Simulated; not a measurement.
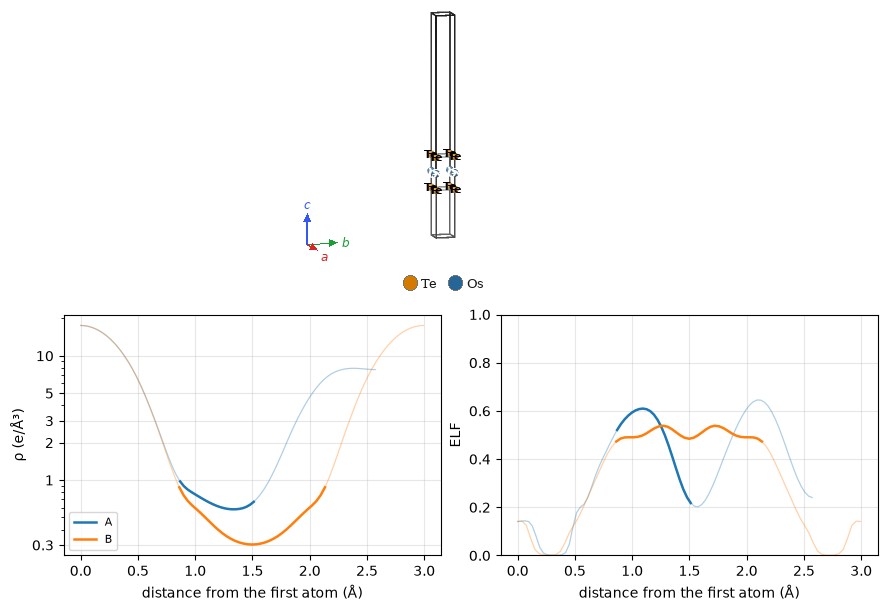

*Te2Os. Valence charge density (pseudo) and ELF along straight lines between neighbouring atoms. Thin, pale parts lie inside the atomic spheres. The structure is drawn too.*

A structure generated by program, which may or may not match a known phase; spin-polarised.

All numbers below come from DFT PBE, scalar-relativistic, plane waves, PAW.

The density is the valence pseudo-density of a PAW calculation; it isn't the true density close to the nuclei.

```cif
data_structure
_symmetry_space_group_name_H-M 'P 1'
_symmetry_Int_Tables_number 1
_cell_length_a 2.9937
_cell_length_b 2.9937
_cell_length_c 34.5989
_cell_angle_alpha 90.000
_cell_angle_beta 90.000
_cell_angle_gamma 90.000
_cell_volume 310.07
loop_
_atom_site_label
_atom_site_type_symbol
_atom_site_fract_x
_atom_site_fract_y
_atom_site_fract_z
_atom_site_occupancy
Te1 Te 0.00000 0.00000 0.36336 1
Te2 Te 0.00000 0.00000 0.21469 1
Os1 Os 0.00000 0.00000 0.28903 1
```

Which curve belongs to which contact (Te–Os and Te–Te)? The first atom named is at distance zero.

Curve A: Te–Os (2.57 Å): the density is about 0.59 e/Å³ at the midpoint; the ELF peaks at about 0.60 between the atoms. Curve B: Te–Te (2.99 Å): the density is about 0.3 e/Å³ at the midpoint; the ELF peaks at about 0.55 in the valence shell of Te, 1.3 Å from its nucleus, and is about 0.50 at the midpoint.

The PBE cell relaxation behind this (3 atoms in its input) needed 10 min of wall time on one thread of Intel Xeon at 2.5 GHz (Skylake/Cascade Lake), with a peak memory of 1 GiB. Command: `dft run input.yaml --threads 1 --pin off --max-ram 2560MiB --backend cpu --events-out ev --progress --plain --runs-dir out`. The host was shared with other jobs. The program was a development build.
